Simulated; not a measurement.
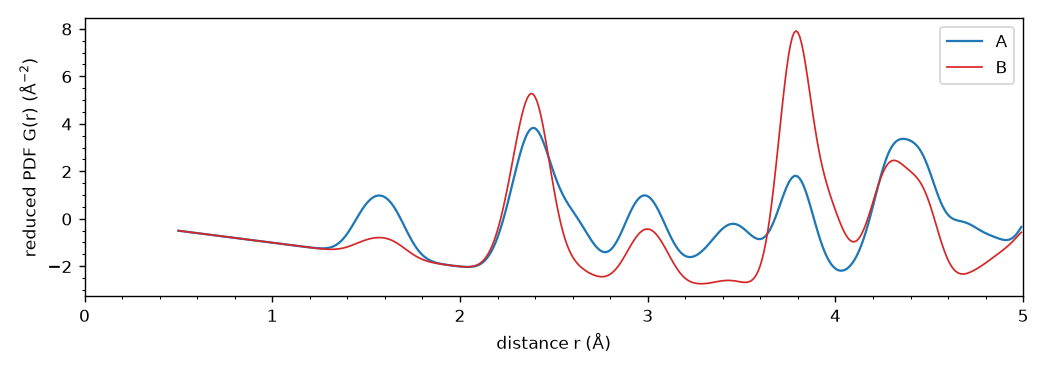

Two calculated pair distribution functions of the same structure of ErPO₄ (periodic cell with a defect put in), one with X-ray weights (atomic numbers) and one with neutron weights (tabulated coherent scattering lengths, natural isotope mix where the element has one), both with peak width σ = 0.08 Å. It is based on a model structure set up as the input of an electronic-structure calculation (not necessarily at equilibrium).

**Which curve is the neutron PDF?**

Curve A is the neutron PDF and B the X-ray PDF. The weight that changes most is that of O–O (first at 1.49 Å): 0.08 for X-rays, 0.41 for neutrons.

**Give the weight with which each partial g(r) enters the total (Faber–Ziman weights, summing to 1).**

| pair | X-ray | neutron |
| --- | --- | --- |
| Er–Er | 0.35 | 0.05 |
| Er–O | 0.33 | 0.28 |
| Er–P | 0.15 | 0.06 |
| O–O | 0.08 | 0.41 |
| O–P | 0.07 | 0.18 |
| P–P | 0.02 | 0.02 |

Scattering lengths used: Er 7.79 fm, O 5.80 fm, P 5.13 fm.
